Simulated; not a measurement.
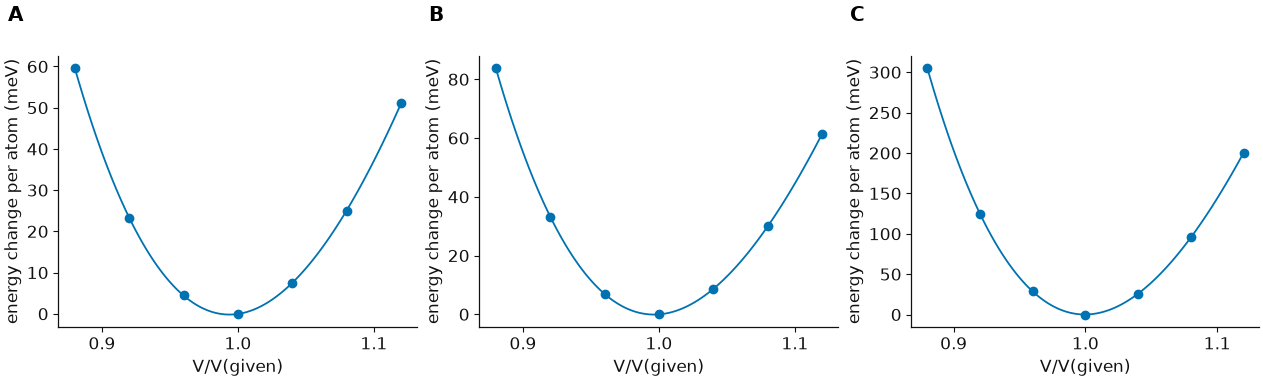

Each panel shows the energy change per atom against V/V(given) for one of these solids: Lu, Fm-3m (No. 225), 29.1 Å³/atom; Re, Fm-3m (No. 225), 15.0 Å³/atom; Sb, Im-3m (No. 229), 27.3 Å³/atom.

Method: plane-wave DFT, scalar-relativistic PAW made under PBE with cores redone for the functional, no dispersion; the given relaxed cell is scaled uniformly, energy at zero smearing counts from the unscaled cell, pressure at the given Fermi-Dirac smearing is positive in compression. Level: PBE, no spin polarisation.

**Match the panels to the solids.**

A is Lu (energy change per atom from 0.00 meV to 59.66 meV, V0 28.92 Å³/atom, B0 42.2 GPa); B is Sb (energy change per atom from 0.00 meV to 83.89 meV, V0 27.18 Å³/atom, B0 58.1 GPa); C is Re (energy change per atom from 0 meV to 305 meV, V0 15 Å³/atom, B0 362 GPa).

Cost: 21 timed runs behind this (PBE equation of state) took 1.8 to 13 s of wall time each (median 6.1 s), on one thread (processor not recorded). The program was a development build.
